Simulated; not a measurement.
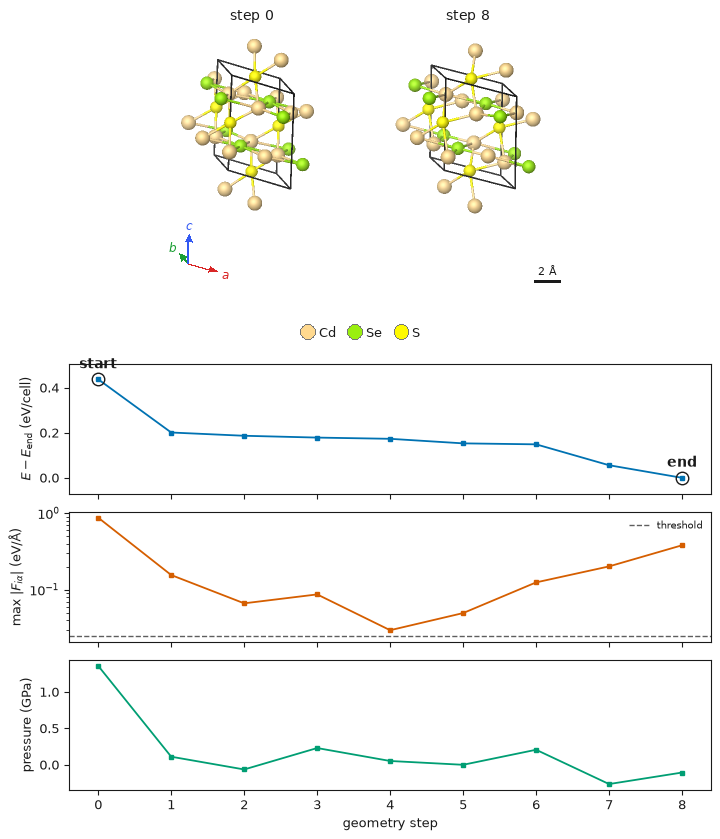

First and last geometry of a relaxation of a crystal of Cd₂SeS (a generated structure, set up in P1) (coarse preliminary run), with the history of the run. Style: ball-and-stick. Shown: the cell of the calculation, reduced to other axes, slightly off an axis. Lengths and directions refer to the drawn axes.

Theory: DFT PBE, scalar-relativistic, plane waves, PAW.

Input
```yaml
crystal:
  lattice:
    - [-2.8316895122, 4.5018357964, -0.094345739]
    - [-2.7850326044, -4.4722893256, -0.079411251]
    - [2.2452998886, -0.0244501794, 7.9257704564]
  atoms:
    - { symbol: Cd, position: [0.5549639074, 0.9374731141, 0.2580714391] }
    - { symbol: Cd, position: [0.0857602328, 0.4458348186, 0.7344516017] }
    - { symbol: Cd, position: [0.9302458491, 0.5425416734, 0.2680118829] }
    - { symbol: Cd, position: [0.4173377211, 0.0883654516, 0.7574192111] }
    - { symbol: Se, position: [0.2403285463, 0.2123922929, 0.2484243134] }
    - { symbol: Se, position: [0.7673873345, 0.7658625136, 0.7356391843] }
    - { symbol: S, position: [0.4843924225, 0.5081320282, 1.0014760971] }
    - { symbol: S, position: [0.0195839863, -0.0006018925, 0.4965062705] }
basis:
  ecutwfc: 420
kpoints:
  mp_grid: { grid: [6, 6, 4] }
hamiltonian:
  xc: pbe
scf:
  occupations: { method: gaussian, width: 0.2 }
  lower_state_search: "off"
output:
  forces: true
  stress: true
  eigenvalues: true
relax:
  adjacent_minimum: "off"
  f_tol: 0.025
  max_steps: 60
  cell: { stress_tol: 0.25 }
```

Launched with:
```bash
dft run input.yaml --threads 1 --pin off --max-ram 2560MiB --backend cpu --events-out ev --progress --plain --runs-dir out
```

> What do the curves and the structures tell?

The run was cut off at its time limit before it had confirmed the relaxation, so the last structure need not be the relaxed one. Over 8 geometry steps the energy falls by 0.437 eV per cell of the calculation. Largest force component: 0.87 eV/Å at the start, 0.38 eV/Å at the end. The pressure goes from 1.36 to −0.11 GPa. The largest move relative to the cell is that of Cd4, 0.53 Å along [1 0 −1]. Largest moves by element: Cd 0.53 Å, Se 0.48 Å, S 0.40 Å. The volume changes by −0.4 %, with a 5.269 → 5.875 Å (+11.5 %), b 5.319 → 4.811 Å (−9.6 %), c 8.238 → 7.989 Å (−3.0 %), α 99.5° → 100.3°, β 99.0° → 99.7°, γ 115.9° → 113.0°. Near-neighbour distances that change, for instance: Cd3–Se5 3.223 → 4.217 Å, Cd4–Se6 3.278 → 4.123 Å, Cd3–Se5 (another image) 3.265 → 2.664 Å, Se6–S7 3.022 → 2.615 Å. Among the angles between lasting bonds that change: Cd1–S7–Cd4 179.0° → 152.1°, Se5–Cd1–S8 133.4° → 111.7°, Cd2–S7–Cd3 174.5° → 153.7°. The space group stays P1 (No. 1).

```
step  E − E(0), meV/atom  largest force component, eV/Å  pressure, GPa  volume, Å³/atom
   0                0.00                         0.8735           1.36           24.749
   1              -29.52                         0.1557           0.11           25.027
   2              -31.33                         0.0665          -0.06           25.107
   3              -32.34                         0.0870           0.23           24.936
   4              -33.02                         0.0296           0.05           24.992
   5              -35.55                         0.0496           0.00           24.973
   6              -36.09                         0.1248           0.21           24.872
   7              -47.69                         0.2019          -0.26           24.891
   8              -54.68                         0.3810          -0.11           24.658
```

Timing: the PBE cell relaxation behind this (8 atoms in its input) was stopped at its time limit after 9.7 min of wall time on one thread of Intel Xeon 6975P-C (Granite Rapids), with a peak memory of 1 GiB. The host was shared, so the time is rough. The program was a development build.
